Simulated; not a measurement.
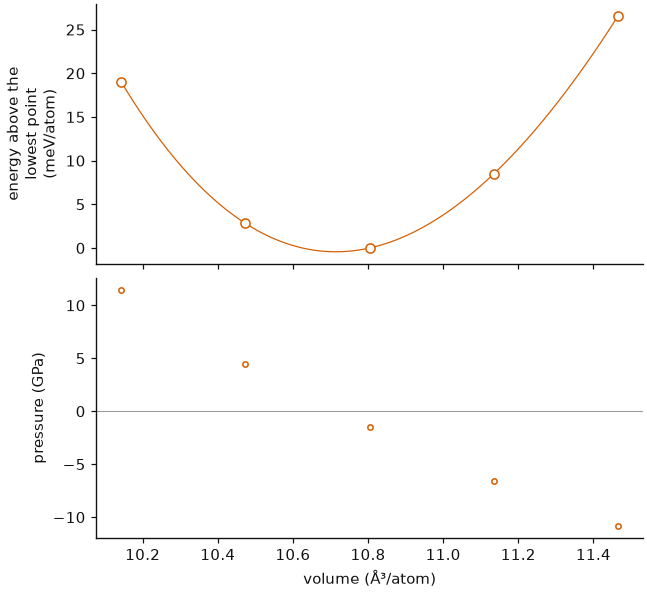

The plot gives the computed energy above the lowest point and pressure against volume for SeO₂, space group Fm-3m (No. 225) (one of a set of cubic test structures, which need not be the stable phase).

Method: equation of state of a cubic crystal from periodic Kohn-Sham density functional theory without spin, third-order Birch-Murnaghan fit to the free energies; pressure of the converged LAPW basis (development build). Level: r2SCAN.

| setting | value |
| --- | --- |
| structure type | fluorite |
| atoms in cell | 3 |
| space group number | 225 |
| lattice centring | face-centred primitive |
| k mesh | 12×12×12 |
| occupation method | Fermi–Dirac |
| occupation width | 0.1 eV |
| datasets | all-electron LAPW |
| density tolerance | 1e−09 eV |
| bands | 24 |
| dirac inner shells | no |
| nucleus | point |
| search for lower states | default |

What equilibrium volume and bulk modulus follow from the curve?

Answer. A third-order Birch–Murnaghan fit gives V0 = 10.71 Å³/atom, B0 = 185 GPa and B′ = 4.4.

Read off the course of the pressure.

Answer. It falls from 11.5 GPa at volume 10.14 Å³/atom to −10.8 GPa at 11.47 Å³/atom, and changes sign near 10.72 Å³/atom.

Caveats: cubic model structure, not the ambient form.
